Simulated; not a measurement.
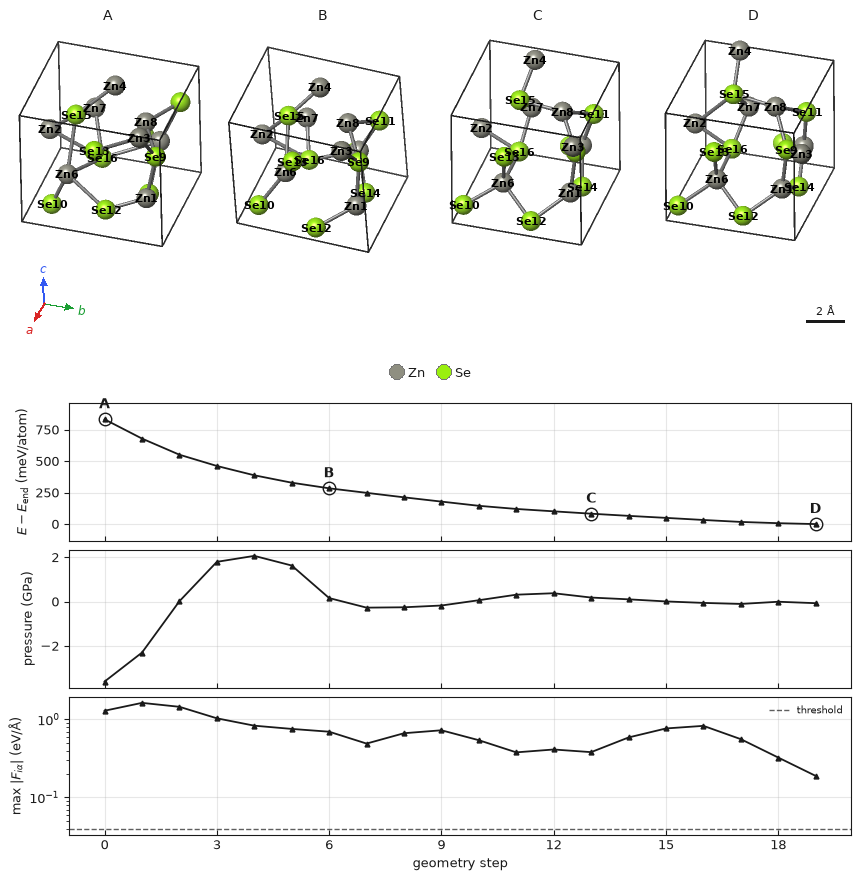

Frames of a relaxation of an amorphous cell of composition ZnSe (coarse preliminary run), marked on the history of the run. A ball-and-stick model of the cell of the calculation, seen from a free direction.

Case: atoms packed at random at 1.16 times the crystal's volume.

All numbers below come from DFT r2SCAN, scalar-relativistic, plane waves, PAW.

Input
```yaml
crystal:
  lattice:
    - [7.442669, 0.195575, 0.248782]
    - [0.195575, 7.953303, 0.079328]
    - [0.248782, 0.079328, 7.14239]
  atoms:
    - { symbol: Zn, position: [0.886584781, 0.8628522382, 0.3444398067] }
    - { symbol: Zn, position: [0.4838050105, 0.0654948553, 0.5289911094] }
    - { symbol: Zn, position: [0.9337883956, 0.8356178333, 0.939995524] }
    - { symbol: Zn, position: [0.3901364125, 0.5137477333, 0.9786261544] }
    - { symbol: Zn, position: [0.2938807297, 0.7957524599, 0.4533641517] }
    - { symbol: Zn, position: [0.7832793879, 0.27033992, 0.359842272] }
    - { symbol: Zn, position: [0.1377461304, 0.2929039393, 0.5423612381] }
    - { symbol: Zn, position: [0.5211221724, 0.7641163603, 0.7811162442] }
    - { symbol: Se, position: [0.7842625222, 0.9061960005, 0.6737491896] }
    - { symbol: Se, position: [0.8006006515, 0.1591097586, 0.0646002475] }
    - { symbol: Se, position: [0.2275843225, 0.9302749296, 0.8059482354] }
    - { symbol: Se, position: [0.9970366067, 0.6003713939, 0.2514143544] }
    - { symbol: Se, position: [0.9396450865, 0.5127722583, 0.7453032955] }
    - { symbol: Se, position: [0.6127101847, 0.8009652599, 0.1803524553] }
    - { symbol: Se, position: [0.5281544796, 0.2677540955, 0.7436940841] }
    - { symbol: Se, position: [0.4480912973, 0.4256839861, 0.315287589] }
  symmetry: { detect: false }
basis:
  ecutwfc: 500
kpoints:
  mp_grid: { grid: [2, 2, 2], shift: [0.5, 0.5, 0.5] }
hamiltonian:
  xc: r2scan
scf:
  occupations: { method: gaussian, width: 0.1 }
  lower_state_search: "off"
output:
  forces: true
  stress: true
  eigenvalues: true
relax:
  adjacent_minimum: "off"
  f_tol: 0.04
  max_steps: 70
  cell: { stress_tol: 0.3 }
```

Command:
```bash
dft run input.yaml --threads 2 --pin off --max-ram 4096MiB --backend cpu --events-out ev --progress --plain --runs-dir out
```

What happens along the run?

The run was cut off at its time limit before the relaxation converged, so the last structure is only a point on the way. The largest move relative to the cell is that of Zn4, 1.89 Å along [−1 −1 1]. Largest moves by element: Zn 1.89 Å, Se 1.66 Å. The drawn cell changes as follows: a 7.449 → 7.128 Å (−4.3 %), b 7.956 → 7.245 Å (−8.9 %), c 7.147 → 7.120 Å (−0.4 %), α 88.7° → 87.8°, β 86.1° → 88.7°, γ 87.1° → 89.3°; the volume changes by −13.0 %. Some distances before and after: Zn3–Se13 5.536 → 2.409 Å, Zn5–Se10 5.435 → 2.623 Å, Zn4–Se10 5.334 → 2.594 Å, Zn3–Se13 (another image) 2.945 → 5.124 Å. New near contacts form: Zn3–Se13 (5.54 → 2.41 Å), Zn4–Se10 (5.33 → 2.59 Å), Zn4–Se12 (3.45 → 2.54 Å), Zn5–Se10 (5.44 → 2.62 Å). Near contacts open: Zn3–Se12 (2.92 → 4.05 Å), Zn3–Se14 (2.87 → 4.31 Å). Bond angles that change, for instance: Zn5–Se11–Zn8 68.9° → 124.4°, Zn2–Se11–Zn3 157.6° → 105.9°, Se9–Zn3–Se10 84.4° → 126.0°. Over 19 geometry steps the energy falls by 832 meV per atom. The largest force component goes from 1.3 to 0.19 eV/Å. Pressure: −3.61 GPa at the start and −0.07 GPa at the end. From step 0 to 6: Se10 moves most (1.04 Å), volume −10.4 %, energy −548 meV per atom. From step 6 to 13: Zn4 moves most (0.98 Å), volume −1.6 %, energy −202 meV per atom. From step 13 to 19: Zn3 moves most (0.99 Å), volume −1.2 %, energy −82.6 meV per atom.

| step | E − E(0), meV/atom | largest force component, eV/Å | pressure, GPa | volume, Å³/atom |
| --- | --- | --- | --- | --- |
| 0 | 0.00 | 1.2941 | -3.61 | 26.374 |
| 1 | -152.86 | 1.6323 | -2.30 | 24.700 |
| 2 | -281.07 | 1.4534 | 0.02 | 23.403 |
| 3 | -370.42 | 1.0350 | 1.80 | 22.888 |
| 4 | -444.51 | 0.8327 | 2.07 | 22.772 |
| 5 | -503.33 | 0.7569 | 1.63 | 23.013 |
| 6 | -548.05 | 0.6970 | 0.16 | 23.618 |
| 7 | -583.95 | 0.4910 | -0.27 | 23.844 |
| 8 | -619.66 | 0.6665 | -0.26 | 23.790 |
| 9 | -653.58 | 0.7271 | -0.18 | 23.665 |
| 10 | -687.03 | 0.5422 | 0.06 | 23.469 |
| 11 | -711.98 | 0.3790 | 0.31 | 23.375 |
| 12 | -730.94 | 0.4123 | 0.38 | 23.227 |
| 13 | -749.66 | 0.3814 | 0.18 | 23.238 |
| 14 | -766.87 | 0.5883 | 0.10 | 23.189 |
| 15 | -782.92 | 0.7673 | 0.01 | 23.210 |
| 16 | -799.54 | 0.8285 | -0.06 | 23.196 |
| 17 | -815.12 | 0.5592 | -0.11 | 23.124 |
| 18 | -825.16 | 0.3249 | -0.01 | 23.054 |
| 19 | -832.22 | 0.1892 | -0.07 | 22.956 |

Limits of the set-up: the periodic images lie only 7.1 Å apart, so the values are limited by the cell's size.

Time and hardware: the r2SCAN cell relaxation behind this (16 atoms in its input) was stopped at its time limit after 9 min of wall time on 2 threads of Intel Xeon 6975P-C (Granite Rapids), with a peak memory of 1.7 GiB. The host was shared, and the program was a development build.
